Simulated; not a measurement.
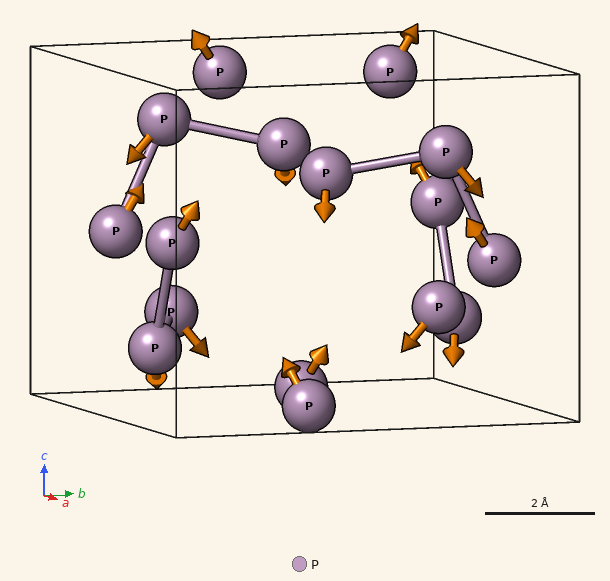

One vibrational mode of crystalline P (a generated structure) at the zone centre. Displacements are drawn as orange arrows; their common scale and sign are arbitrary. The picture is a ball-and-stick view of the conventional cell (2 times the calculation's cell), seen slightly off an axis. Lengths and directions refer to the drawn axes.

Computed with DFT PBE, scalar-relativistic, plane waves, PAW.

The input:
```yaml
crystal:
  lattice:
    - [-3.9413709468, 3.9413709468, 3.2149107256]
    - [3.9413709468, -3.9413709468, 3.2149107256]
    - [3.9413709468, 3.9413709468, -3.2149107256]
  atoms:
    - { symbol: P, position: [0.2766733957, 0.4072493011, 0.7508099871] }
    - { symbol: P, position: [0.656439314, 0.5258634086, 0.2491900129] }
    - { symbol: P, position: [0.2758634086, 0.906439314, 0.7491900129] }
    - { symbol: P, position: [0.1572493011, 0.5266733957, 0.2508099871] }
    - { symbol: P, position: [0.093560686, 0.8427506989, 0.3694240945] }
    - { symbol: P, position: [0.4733266043, 0.7241365914, 0.6305759055] }
    - { symbol: P, position: [0.5927506989, 0.343560686, 0.8694240945] }
    - { symbol: P, position: [0.4741365914, 0.7233266043, 0.1305759055] }
basis:
  ecutwfc: 420
kpoints:
  mp_grid: { grid: [6, 6, 6] }
hamiltonian:
  xc: pbe
scf:
  occupations: { method: fixed }
output:
  eigenvalues: true
phonons:
  method: dfpt
  dielectric: true
  rigid_motions: translations
  eigenvectors: true
  qmesh: [2, 2, 2]
  temperatures: { t_max: 1000, t_step: 100 }
  qpath:
    path:
      - [[0.0, 0.0, 0.0], [0.0, 0.0, 0.5], [-0.5, 0.5, 0.5], [0.0, 0.0, 0.0], [0.41633484, 0.41633484, -0.41633484]]
      - [[-0.41633484, 0.58366516, 0.41633484], [-0.5, 0.5, 0.5]]
      - [[0.0, 0.0, 0.5], [0.25, 0.25, 0.25], [0.0, 0.5, 0.0], [0.0, 0.0, 0.0]]
    npoints: 8
```

Command:
```bash
dft run input.yaml --threads 4 --pin off --max-ram 8192MiB --backend cpu --events-out ev --progress --plain --runs-dir out
```

Frequencies are those without the non-analytic (LO–TO) term.

**Give the symmetry, activity and frequency of this mode.**

This is the B₁ mode at 426 cm⁻¹, optical level 14 of 16, counted from below, Raman-active by symmetry. Atoms of one kind move against one another, with no net shift of their sublattice; of the bonds it mainly stretches P–P, some lengthening while others shorten.

Time and hardware: the PBE phonon run behind this took 4.3 min of wall time on 4 threads of Intel Xeon 6975P-C (Granite Rapids), with a peak memory of 2.9 GiB. The host was shared, and the program was a development build.
